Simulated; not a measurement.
**BaC2: one change and its effect**

System: BaC2 (Fm-3m, 3 atoms in the cell).
Method of run 1: DFT, r2SCAN, plane waves, PAW, no spin polarisation.

The structure is a generated one, with these elements put on the sites of a known structure type; it need not be a known phase. Text and figures count atoms from 1; the logs count them from 0 in places.

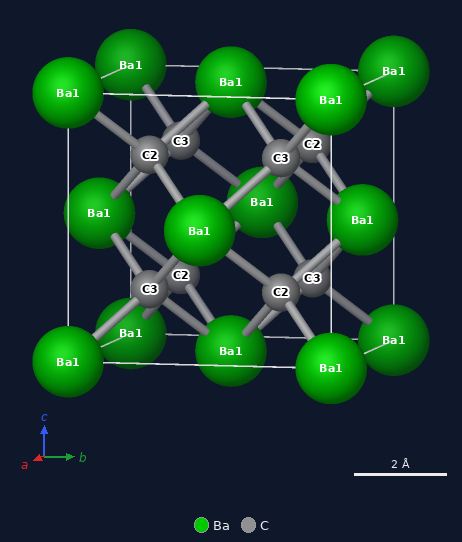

Fig. 1: The starting structure (ball-and-stick view of the cell 4 times as large as that of the calculation, set on its symmetry axes, seen slightly off an axis; atoms are numbered from 1 in the order of the input). Near neighbours in the crystal (not all of them lie inside the picture): Ba has 8 C at 2.55 Å; C has 4 Ba at 2.55 Å.

### The input, run 1
```yaml
crystal:
  lattice:
    - [0.0, 2.942211, 2.942211]
    - [2.942211, 0.0, 2.942211]
    - [2.942211, 2.942211, 0.0]
  atoms:
    - { symbol: Ba, position: [0.0, 0.0, 0.0] }
    - { symbol: C, position: [0.25, 0.25, 0.25] }
    - { symbol: C, position: [0.75, 0.75, 0.75] }
  symmetry: { tolerance: 0.0003 }
kpoints:
  mp_grid: { grid: [5, 5, 5], shift: [0, 0, 0] }
magnetization:
  spin_polarized: false
scf:
  occupations: { method: cold, width: 0.0511 }
hamiltonian:
  pseudopotentials: { kind: paw }
  xc: r2scan
basis:
  ecutwfc: "800 eV"
output:
  forces: true
  stress: true
  eigenvalues: true
  write_density: true
  write_potential: true
  elf: true
  volumetric_format: npy
relax:
  max_steps: 40
  cell: {}
```

Launched with:
```bash
dft run input.yaml --threads 1 --pin off --max-ram 2560MiB --backend cpu --events-out ev --progress --plain --runs-dir out
```

Hardware: 1 thread of Intel Xeon @ 2.50GHz (Skylake/Cascade Lake), 64 GiB of memory available, shared host.

### Output, shortened to warnings, some set-up lines, iterations and results (run 1)
```
Basis set: ecut = 800 eV, 2685 PW (Γ), exchange–correlation on 160×160×160 points (64 copies of the dense FFT grid, shifted against one another)
Symmetry: 48 space group operations
k-points: 10 of 125
Initial density: superposition of atomic densities (neutral atoms: chi_scale 0, normalization atom), corrected by the library's trained network
[...]
SCF iter   1: F=—  HF=-6458.078247 eV  |F-HF|=—  |Δ(HF+E_count)|=         —  Δρ=7.93e-3  dr2=2.63e-2  dr2_τ=1.90e-2  ethr=1.77e-3  ⟨swp⟩=8.5  Hψ=1039  notcnv=0
SCF iter   2: F=—  HF=-6458.179619 eV  |F-HF|=—  |Δ(HF+E_count)|=   1.01e-1  S|Δr|=    0.00e0  Δρ=3.45e-3  dr2=3.62e-3  dr2_τ=3.94e-4  ethr=1.46e-4  ⟨swp⟩=2.6  Hψ=350  …
SCF iter   3: F=—  HF=-6458.180145 eV  |F-HF|=—  |Δ(HF+E_count)|=   5.26e-4  S|Δr|=    0.00e0  Δρ=8.85e-4  dr2=2.31e-4  dr2_τ=2.02e-5  ethr=2.01e-5  ⟨swp⟩=2.3  Hψ=221  …
SCF iter   4: F=—  HF=-6458.180232 eV  |F-HF|=—  |Δ(HF+E_count)|=   8.67e-5  S|Δr|=    0.00e0  Δρ=1.98e-4  dr2=1.77e-5  dr2_τ=1.20e-6  ethr=1.28e-6  ⟨swp⟩=2.9  Hψ=217  …
SCF iter   5: F=—  HF=-6458.180241 eV  |F-HF|=—  |Δ(HF+E_count)|=   9.15e-6  S|Δr|=    0.00e0  Δρ=3.11e-5  dr2=4.34e-7  dr2_τ=3.75e-8  ethr=9.86e-8  ⟨swp⟩=2.9  Hψ=210  …
[... 36 lines ...]
SCF iter   3: F=—  HF=-6458.761968 eV  |F-HF|=—  |Δ(HF+E_count)|=   4.13e-8  S|Δr|=    0.00e0  Δρ=1.50e-6  dr2=1.63e-9  dr2_τ=1.85e-10  ethr=1.59e-10  ⟨swp⟩=2.1  Hψ=212  …
SCF iter   4: F=—  HF=-6458.761968 eV  |F-HF|=—  |Δ(HF+E_count)|=   1.11e-9  S|Δr|=    0.00e0  Δρ=4.02e-7  dr2=1.64e-10  dr2_τ=2.49e-12  ethr=9.06e-12  ⟨swp⟩=3.0  Hψ=227  …
SCF iter   5: F=-6458.761968 eV  HF=-6458.761968 eV  |F-HF|=8.19e-12  |Δ(HF+E_count)|=  2.36e-11  S|Δr|=    0.00e0  Δρ=1.00e-7  dr2=1.28e-11  dr2_τ=1.31e-13  ethr=1.00e-12  …
SCF 6 converged in 5 iterations: F = -6458.761968 eV  dr2 = 1.28e-11
relax step   6: F+E_penalty+E_count = -6458.76196845 eV  Δ(F+E_penalty+E_count) = -8.813e-4 eV  max|allowed force component| = 1.503e-16 eV/Å  Δτ_max = 0.0000 Å  P = +0.008 …
basis re-selected at this cell: Δ(F+E_penalty+E_count) = -8.813e-4 eV, ΔP = +0.007 GPa vs the last step (what re-selecting the basis moved, of the pressure what is left beyond the Pulay correction that the steps carried, after the strain that the cell walked since its last selection, with what the …
SCF converged after 5 iterations
Stability not checked: this state was not tested for a lower state beside it, because cold or Methfessel-Paxton smearing, or corrected tetrahedra, fill the levels in a way that the test cannot read (fill_not_monotonic; see scf.lower_state_search)
Free energy (F): -6458.761968 eV
Harris-Foulkes:  -6458.761968 eV  (|F-HF|=8.19e-12)
Internal energy: -6458.760080 eV  (E = F + TS)
E sigma→0 (E₀):  -6458.761339 eV
Entropy (-TS):   -0.001888 eV (-0.629 meV/atom)
Fermi energy:    5.657371 eV
--- Per-component energies (eV) ---
  E_band       = -59.852614
  E_kinetic    = 323.218392
  E_local      = -469.779262  (includes V_loc(G=0)·N_el)
  E_nonlocal   = 112.485118
  E_hartree    = 136.012624
  E_xc         = -244.112511
  E_vxc        = -267.544003  (∫ρ·V_xc dr)
  E_paw        = -5450.084127  (= ΣΔE_a)
  E_vpaw       = -44.220137  (= ΣTr[D̂ρ^β])
  E_aug_tail   = 0.000000  (compensation charges beyond the density's cutoff)
  E_vtau       = 13.962026  (kinetic-family band-sum trace: ∫τ·v_τ [+ j·A + Jᵃ·Aᵃ] dr)
  E_ewald      = -866.521185
  E_core_change = 0.020868  (= ΣΔE_core)
  E_smearing   = -0.001888  (= −TS)
  E_closure    = 0.000000  (closes the sum)
  Σ components = -6458.761968   (vs F -6458.761968, Δ=0.00e0)
--- Forces (eV/Å), atoms counted from 1 ---
  atom   1  Ba    -0.00000000     0.00000000     0.00000000
  atom   2  C      0.00000000     0.00000000     0.00000000
  atom   3  C      0.00000000    -0.00000000    -0.00000000
  max |Σ_I F_I| component: 4.63e-18 eV/Å
--- Stress (GPa, compression-positive) ---
        0.007850      -0.000000      -0.000000
       -0.000000       0.007850      -0.000000
       -0.000000      -0.000000       0.007850
  P = ⅓ Tr σ = 0.0078 GPa (0.078 kbar)
--- Relaxed structure (5 steps of the walk, 5 accepted, 1 SCFs on fresh bases) ---
[...]
```

Run 2 used a changed input.

### The two runs side by side

```csv
quantity,run 1,run 2
outcome,converged,converged
free energy per atom (eV),−2152.9207,−2152.9196
"energy per atom, smearing taken to zero (eV)",−2152.9204,−2152.9194
pressure (GPa),0.01,0.00
largest force (eV/Å),0.000,0.000
SCF iterations,34,43
irreducible k-points,10,10
wall time (shared host),30 s,26 s
```

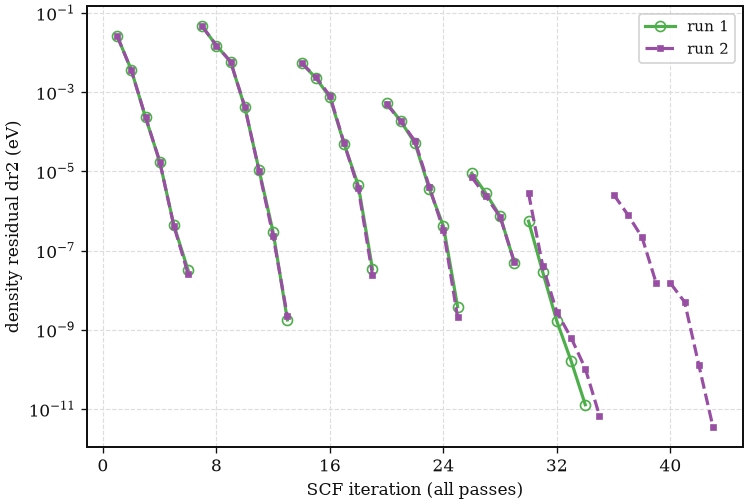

Fig. 2: Convergence of the two runs: density residual dr2 against the SCF iteration. A break in a curve parts two SCF passes. Run 1 takes 34 iterations in all, and run 2 takes 43.

What was changed in the input?

The change (lines with − go, lines with + come):
```diff
-  ecutwfc: "800 eV"
+  ecutwfc: 500
```

The free energy of run 2 is 1.1 meV per atom higher, which measures how much it depends on this numerical setting. More plane waves can only lower the energy of a fixed Hamiltonian, so the higher cutoff gives the lower value. The SCF takes 43 iterations over all geometry steps against 34.

### Output, shortened to warnings, some set-up lines, iterations and results (run 2)
```
Basis set: ecut = 500 eV, 1291 PW (Γ), exchange–correlation on 128×128×128 points (64 copies of the dense FFT grid, shifted against one another)
Symmetry: 48 space group operations
k-points: 10 of 125
Initial density: superposition of atomic densities (neutral atoms: chi_scale 0, normalization atom), corrected by the library's trained network
[...]
SCF iter   1: F=—  HF=-6458.075076 eV  |F-HF|=—  |Δ(HF+E_count)|=         —  Δρ=7.86e-3  dr2=2.64e-2  dr2_τ=1.89e-2  ethr=1.77e-3  ⟨swp⟩=8.2  Hψ=1026  notcnv=0
SCF iter   2: F=—  HF=-6458.176139 eV  |F-HF|=—  |Δ(HF+E_count)|=   1.01e-1  S|Δr|=    0.00e0  Δρ=3.39e-3  dr2=3.58e-3  dr2_τ=3.77e-4  ethr=1.47e-4  ⟨swp⟩=2.6  Hψ=350  …
SCF iter   3: F=—  HF=-6458.176601 eV  |F-HF|=—  |Δ(HF+E_count)|=   4.62e-4  S|Δr|=    0.00e0  Δρ=8.80e-4  dr2=2.37e-4  dr2_τ=2.31e-5  ethr=1.99e-5  ⟨swp⟩=2.6  Hψ=226  …
SCF iter   4: F=—  HF=-6458.176678 eV  |F-HF|=—  |Δ(HF+E_count)|=   7.76e-5  S|Δr|=    0.00e0  Δρ=1.99e-4  dr2=1.77e-5  dr2_τ=1.21e-6  ethr=1.32e-6  ⟨swp⟩=2.7  Hψ=203  …
SCF iter   5: F=—  HF=-6458.176688 eV  |F-HF|=—  |Δ(HF+E_count)|=   9.83e-6  S|Δr|=    0.00e0  Δρ=3.02e-5  dr2=4.17e-7  dr2_τ=2.32e-8  ethr=9.83e-8  ⟨swp⟩=2.7  Hψ=200  …
[... 49 lines ...]
SCF iter   2: F=—  HF=-6458.758725 eV  |F-HF|=—  |Δ(HF+E_count)|=   1.01e-6  S|Δr|=    0.00e0  Δρ=1.87e-6  dr2=5.04e-9  dr2_τ=3.11e-11  ethr=8.34e-11  ⟨swp⟩=2.1  Hψ=219  …
SCF iter   3: F=—  HF=-6458.758725 eV  |F-HF|=—  |Δ(HF+E_count)|=   1.78e-9  S|Δr|=    0.00e0  Δρ=4.07e-7  dr2=1.31e-10  dr2_τ=1.03e-11  ethr=2.80e-11  ⟨swp⟩=2.0  Hψ=201  …
SCF iter   4: F=-6458.758725 eV  HF=-6458.758725 eV  |F-HF|=3.64e-12  |Δ(HF+E_count)|=  8.19e-12  S|Δr|=    0.00e0  Δρ=6.84e-8  dr2=3.52e-12  dr2_τ=4.00e-13  ethr=1.00e-12  …
SCF 8 converged in 4 iterations: F = -6458.758725 eV  dr2 = 3.52e-12
relax step   8: F+E_penalty+E_count = -6458.75872496 eV  Δ(F+E_penalty+E_count) = -1.274e-5 eV  max|allowed force component| = 6.322e-17 eV/Å  Δτ_max = 0.0000 Å  P = +0.002 …
basis re-selected at this cell: Δ(F+E_penalty+E_count) = -1.274e-5 eV, ΔP = -0.001 GPa vs the last step (what re-selecting the basis moved, of the pressure what is left beyond the Pulay correction that the steps carried, after the strain that the cell walked since its last selection, with what the …
SCF converged after 4 iterations
Stability not checked: this state was not tested for a lower state beside it, because cold or Methfessel-Paxton smearing, or corrected tetrahedra, fill the levels in a way that the test cannot read (fill_not_monotonic; see scf.lower_state_search)
Free energy (F): -6458.758725 eV
Harris-Foulkes:  -6458.758725 eV  (|F-HF|=3.64e-12)
Internal energy: -6458.756847 eV  (E = F + TS)
E sigma→0 (E₀):  -6458.758099 eV
Entropy (-TS):   -0.001878 eV (-0.626 meV/atom)
Fermi energy:    5.656471 eV
--- Per-component energies (eV) ---
  E_band       = -59.869770
  E_kinetic    = 323.163967
  E_local      = -469.822778  (includes V_loc(G=0)·N_el)
  E_nonlocal   = 112.532210
  E_hartree    = 136.021660
  E_xc         = -244.097258
  E_vxc        = -267.511119  (∫ρ·V_xc dr)
  E_paw        = -5450.094600  (= ΣΔE_a)
  E_vpaw       = -44.232213  (= ΣTr[D̂ρ^β])
  E_aug_tail   = 0.000002  (compensation charges beyond the density's cutoff)
  E_vtau       = 13.956810  (kinetic-family band-sum trace: ∫τ·v_τ [+ j·A + Jᵃ·Aᵃ] dr)
  E_ewald      = -866.480918
  E_core_change = 0.020868  (= ΣΔE_core)
  E_smearing   = -0.001878  (= −TS)
  E_closure    = 0.000000  (closes the sum)
  Σ components = -6458.758725   (vs F -6458.758725, Δ=0.00e0)
--- Forces (eV/Å), atoms counted from 1 ---
  atom   1  Ba     0.00000000    -0.00000000     0.00000000
  atom   2  C      0.00000000     0.00000000    -0.00000000
  atom   3  C      0.00000000    -0.00000000     0.00000000
  max |Σ_I F_I| component: 9.25e-18 eV/Å
--- Stress (GPa, compression-positive) ---
        0.001656      -0.000000      -0.000000
       -0.000000       0.001656      -0.000000
       -0.000000      -0.000000       0.001656
  P = ⅓ Tr σ = 0.0017 GPa (0.017 kbar)
--- Relaxed structure (6 steps of the walk, 6 accepted, 2 SCFs on fresh bases) ---
  F+E_penalty+E_count = -6458.75872496 eV   max|allowed force component| = 6.322e-17 eV/Å   (the final SCF, on the basis selected at the relaxed cell)
  cell:  # Å, volume = 65.0671 Å³
[...]
```
